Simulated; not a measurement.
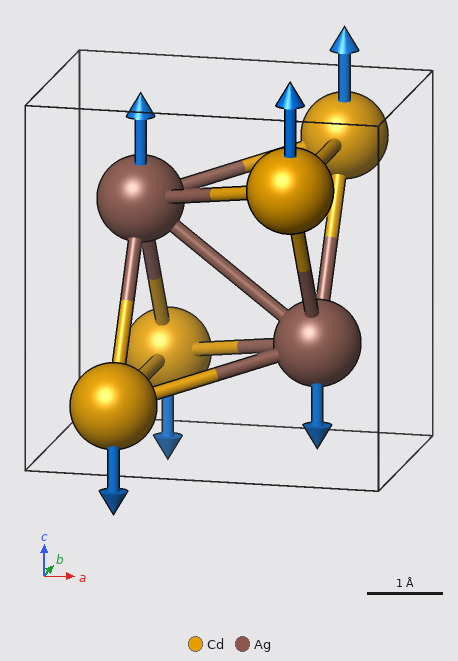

One vibrational mode of crystalline CdAg (a generated structure) at the zone centre. Displacements are drawn as blue arrows; their common scale and sign are arbitrary. A ball-and-stick model of the cell of the calculation, seen slightly off an axis.

Level of theory: DFT PBE, scalar-relativistic, plane waves, PAW.

The input:
```yaml
crystal:
  lattice:
    - [4.8826166465, 0.0, 0.0]
    - [0.0, 3.1467908249, 0.0]
    - [0.0, 0.0, 5.059976327]
  atoms:
    - { symbol: Cd, position: [0.25, 0.0, 0.1908424882] }
    - { symbol: Cd, position: [0.75, 0.0, 0.8091575118] }
    - { symbol: Ag, position: [0.25, 0.5, 0.6839862241] }
    - { symbol: Ag, position: [0.75, 0.5, 0.3160137759] }
basis:
  ecutwfc: 420
kpoints:
  mp_grid: { grid: [10, 16, 10] }
hamiltonian:
  xc: pbe
scf:
  occupations: { method: fermi_dirac, width: 0.15 }
output:
  eigenvalues: true
phonons:
  method: dfpt
  eigenvectors: true
```

Launched with:
```bash
dft run input.yaml --threads 1 --pin off --max-ram 2560MiB --backend cpu --events-out ev --progress --plain --runs-dir out
```

The frequencies depend somewhat on the k-mesh and the smearing.

Question: Give the symmetry, activity and frequency of this mode.

Answer: This is the A_g mode at 4.18 THz, optical level 8 of 9, counted from below, Raman-active by symmetry. All motion is along c; atoms of one kind move against one another, with no net shift of any sublattice; the kinetic energy is shared as Cd 53 %, Ag 47 %.

The PBE phonon run behind this took 45 min of wall time on one thread of Arm Neoverse N1, with a peak memory of 2.4 GiB. The host was shared, and the program was a development build.
